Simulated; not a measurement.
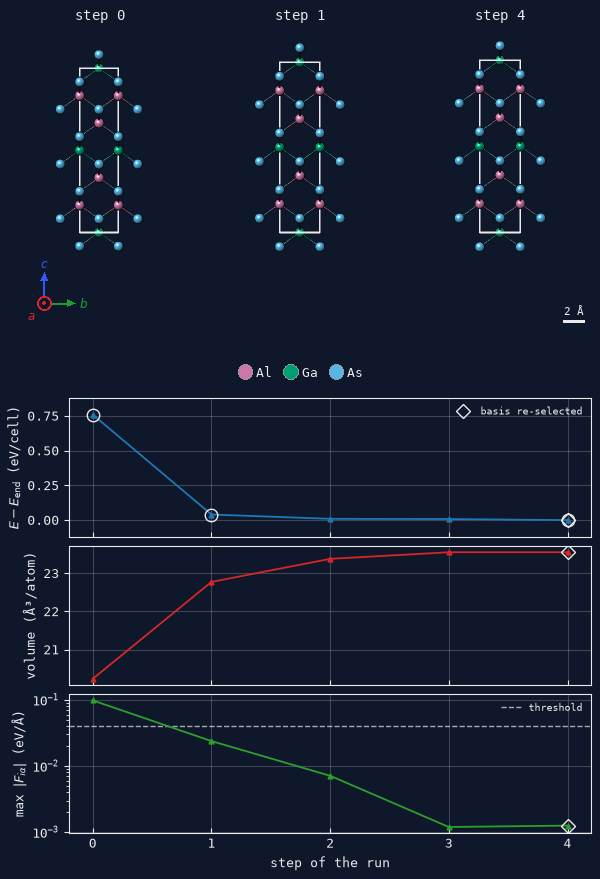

Frames of a relaxation of solid Al$_{2}$GaAs$_{3}$ (a generated structure, set up in I-4m2) (coarse preliminary run), marked on the history of the run. A ball-and-stick model of the conventional cell (2 times the calculation's cell), seen along the a axis. Lengths and directions refer to the drawn axes.

The calculation used DFT PBE, scalar-relativistic, plane waves, PAW.

Input
```yaml
crystal:
  lattice:
    - [-1.92681343, 1.92681343, 8.17477707]
    - [1.92681343, -1.92681343, 8.17477707]
    - [1.92681343, 1.92681343, -8.17477707]
  atoms:
    - { symbol: Al, position: [0.83333333, 0.83333333, 0.0] }
    - { symbol: Al, position: [0.16666667, 0.16666667, 0.0] }
    - { symbol: Ga, position: [0.5, 0.5, 0.0] }
    - { symbol: As, position: [0.58333333, 0.08333333, 0.5] }
    - { symbol: As, position: [0.25, 0.75, 0.5] }
    - { symbol: As, position: [0.91666667, 0.41666667, 0.5] }
basis:
  ecutwfc: 420
kpoints:
  mp_grid: { grid: [6, 6, 6] }
hamiltonian:
  xc: pbe
scf:
  occupations: { method: gaussian, width: 0.1 }
  lower_state_search: "off"
output:
  forces: true
  stress: true
  eigenvalues: true
relax:
  adjacent_minimum: "off"
  f_tol: 0.04
  max_steps: 70
  cell: { stress_tol: 0.4 }
```

Launched with:
```bash
dft run input.yaml --threads 1 --pin off --max-ram 2560MiB --backend cpu --events-out ev --progress --plain --runs-dir out
```

> Describe the path.

Over 3 accepted moves (4 points after the start) the energy falls by 0.759 eV per cell of the calculation. The largest force component goes from 0.098 to 0.0013 eV/Å. Pressure: 13.91 GPa at the start and 0.06 GPa at the end. The SCF was repeated once at an unchanged geometry on a basis and grid sized afresh for the cell, which shifted the energy by 7.8 meV per cell of the calculation at most. The largest moves relative to the cell, 0.010 Å, are those of As4 and As6. As6 goes along −c. By element the largest moves are As 0.010 Å, Al 0.002 Å. Ga stays in place. Cell: a = b 3.854 → 4.058 Å (+5.3 %), c 16.350 → 17.158 Å (+4.9 %). Volume +16.4 %. Near-neighbour distances that change, for instance: Ga3–As4 2.360 → 2.488 Å, Al1–As5 2.360 → 2.481 Å. The space group stays I-4m2 (No. 119). Energy changes below include the shifts from bases selected anew. From step 0 to 1: volume +12.6 %, energy −0.719 eV per cell of the calculation. From step 1 to 4: volume +3.4 %, energy −40.2 meV per cell of the calculation.

```tsv
step	E − E(0), meV/atom	largest force component, eV/Å	pressure, GPa	volume, Å³/atom	note
0	0.00	0.0981	13.91	20.233	
1	-119.80	0.0238	2.37	22.773	
2	-124.99	0.0071	0.48	23.377	
3	-125.21	0.0012	-0.01	23.550	
4	-126.51	0.0013	0.06	23.550	same geometry, new basis
```

Cost: the PBE cell relaxation behind this (6 atoms in its input) took 87 s of wall time on one thread of Arm Neoverse V1, with a peak memory of 0.43 GiB. The host was shared, so the time is rough. The program was a development build.
